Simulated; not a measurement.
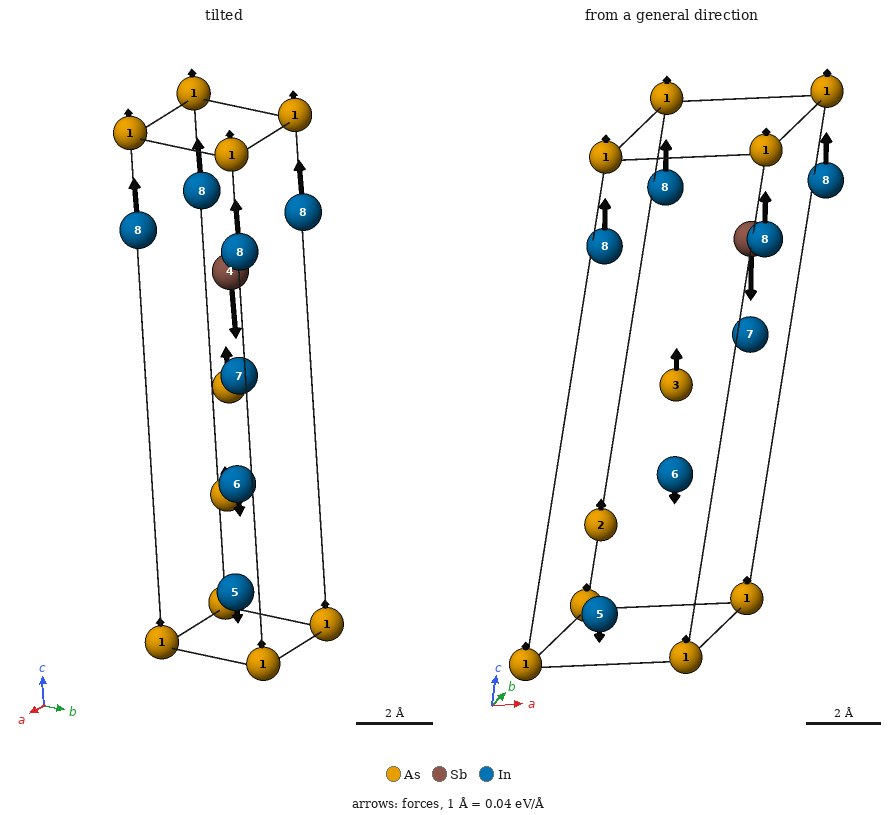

Spheres-only representation of a periodic structure, projected slightly off an axis and from a general direction. The cell (the run's own, in a reduced setting) is drawn as a box. The arrows are the computed forces on the atoms.

System: In4SbAs3. Theory: DFT, PBE, plane waves, PAW. Numerical settings: E_cut = 420 eV, k-points about 0.28 Å⁻¹ apart, Fermi-Dirac smearing of 0.02 eV, no spin polarisation.

**Is this an equilibrium geometry?**

No. The atoms still feel forces of up to about 0.055 eV/Å, above a usual threshold of 0.01 to 0.03 eV/Å.

**Identify the atom with the maximum force.**

Sb4, about 0.055 eV/Å.

Provenance: a structure type filled with these elements by a generator (whether the compound takes this form wasn't checked). Earlier steps of the study may have refined or changed the cell and positions. It went into a calculation with the program.

Run time: the PBE band structure behind this (8 atoms in its input) took 57 s (wall time) on 4 threads of Arm Neoverse N1, with a peak memory of 1 GiB. The host was shared, and the program was a development build.
